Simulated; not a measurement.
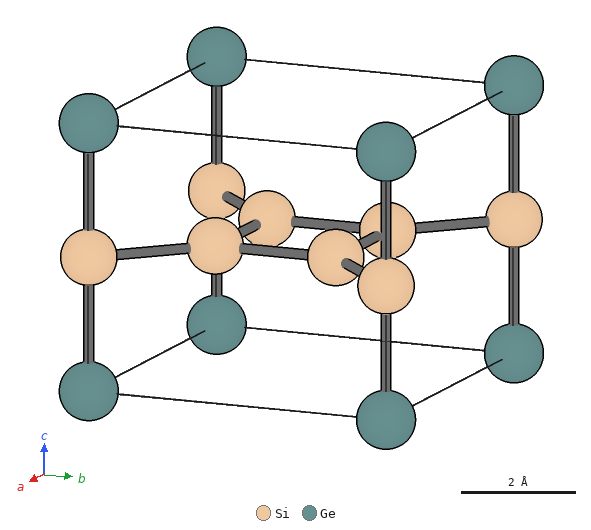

Ball-and-stick drawing of the structure, looking slightly off an axis. Atoms at the boundary of the conventional unit cell (the box) are drawn once for each face, edge or corner they touch. Cell: a = 5.69 Å, b = 5.69 Å, c = 4.84 Å, α = 90.00°, β = 90.00°, γ = 90.00°.

The cell started as a random cell made by a generator, so it need not be a real form of the compound. Earlier steps of the study may have refined or changed the cell and positions. A calculation with the program used it as input.

Question: State composition, symmetry and coordination.

Answer: The structure is one of Si5Ge. The symmetry is that of P4/mmm (No. 123), on a primitive tetragonal lattice. Content of the cell: 5 Si, 1 Ge (Z = 1). Ge bonds to two Si in a linear arrangement at about 2.4 Å. Si takes two kinds of site: 4k with three Si at about 2.3 to 2.4 Å; 1b with four Si and two Ge in an octahedral arrangement (about 2.4 Å to Si, 2.4 Å to Ge). The bonds build a three-dimensional framework.

Results below were computed with an electronic-structure code, DFT PBE, scalar-relativistic, plane waves, PAW; the settings were plane-wave cutoff 420 eV, Brillouin-zone sampling on an 8×8×8 mesh, Gaussian smearing of 0.1 eV, no spin polarisation.

Question: Classify it as metallic or gapped, with the value.

Answer: No gap: in this calculation bands cross the Fermi level.

Question: Give the Bader charge of each element.

Answer: Si -0.09 to +0.42 e; Ge -0.08 e.

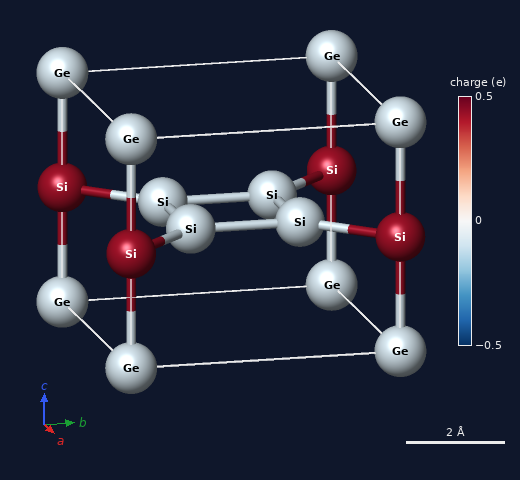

The atoms coloured by those charges. The run's cell of 6 atoms is drawn.

Question: Can this geometry be taken as optimised?

Answer: Yes. All forces vanish to within 0.01 eV/Å. The pressure is 0.0 GPa, close to zero.

Time and hardware: the PBE single point behind this (6 atoms in its input) needed 94 s (wall time) on one thread of Intel Xeon Platinum 8488C (Sapphire Rapids), with a peak memory of 0.73 GiB. The command was `dft run input.yaml --threads 1 --pin off --max-ram 2560MiB --backend cpu --events-out ev --progress --plain --runs-dir out`. The host was shared, so the time is rough. The program was a development build.
